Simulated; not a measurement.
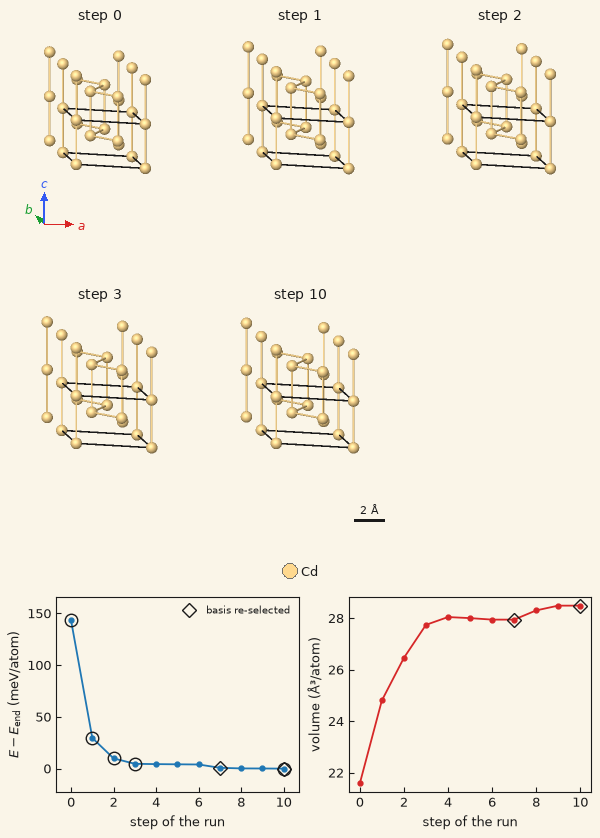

Frames of a relaxation of solid Cd (a generated structure, set up in P6/mmm), marked on the history of the run. A ball-and-stick model of the cell of the calculation, repeated 1 × 2 × 2 with one cell outlined, seen slightly off an axis.

Phase: omega (AlB2-type).

Computed with DFT, BLYP, plane waves (420 eV) with PAW, scalar-relativistic. Set-up: plane-wave cutoff 420 eV; k-point mesh 7 × 7 × 10; occupations fermi dirac; smearing width 0.1 eV; no spin polarisation; cell and atoms relaxed; force threshold 0.01 eV/Å; at most 60 steps.

Q: Describe the path.

A: No atom moves by more than 0.005 Å relative to the cell. Cell: a = b 4.959 → 5.546 Å (+11.8 %), c 3.040 → 3.208 Å (+5.5 %). Volume +32.0 %. Among the contacts that change: Cd–Cd 2.863 → 3.202 Å, Cd–Cd 3.040 → 3.208 Å. The space group stays P6/mmm (No. 191). The energy falls by 143 meV per atom in 8 accepted moves (10 points after the start). All forces vanish by symmetry, so only the cell relaxes. The pressure goes from 9.59 to 0.01 GPa. The SCF was repeated twice at an unchanged geometry on a basis and grid sized afresh for the cell, which shifted the energy by 3.2 meV per atom at most. Energy changes below include the shifts from bases selected anew. From step 0 to 1: volume +14.9 %, energy −114 meV per atom. From step 1 to 2: volume +6.7 %, energy −19.7 meV per atom. From step 2 to 3: volume +4.8 %, energy −5.3 meV per atom. From step 3 to 10: volume +2.7 %, energy −4.7 meV per atom.

```
step  E − E(0), meV/atom  pressure, GPa  volume, Å³/atom                      note
   0                0.00           9.59           21.585                          
   1             -113.62           2.84           24.806                          
   2             -133.31           1.16           26.460                          
   3             -138.56           0.19           27.741                          
   4             -138.86          -0.03           28.045                          
   5             -139.04          -0.01           28.004                          
   6             -139.22          -0.02           27.945                          
   7             -142.43           0.28           27.945  same geometry, new basis
   8             -143.02           0.10           28.303                          
   9             -143.09           0.02           28.488                          
  10             -143.22           0.01           28.488  same geometry, new basis
```

Run time: the BLYP relaxation behind this (3 atoms in its input) took 29 s (wall time) on 2 threads of Intel Xeon Platinum 8259CL (Skylake/Cascade Lake). The command was `dft run input.yaml --threads 2 --pin off --max-ram 5120MiB --backend cpu --events-out ev --progress --plain --runs-dir out`. The host was shared, so the time is rough. The program was a development build.
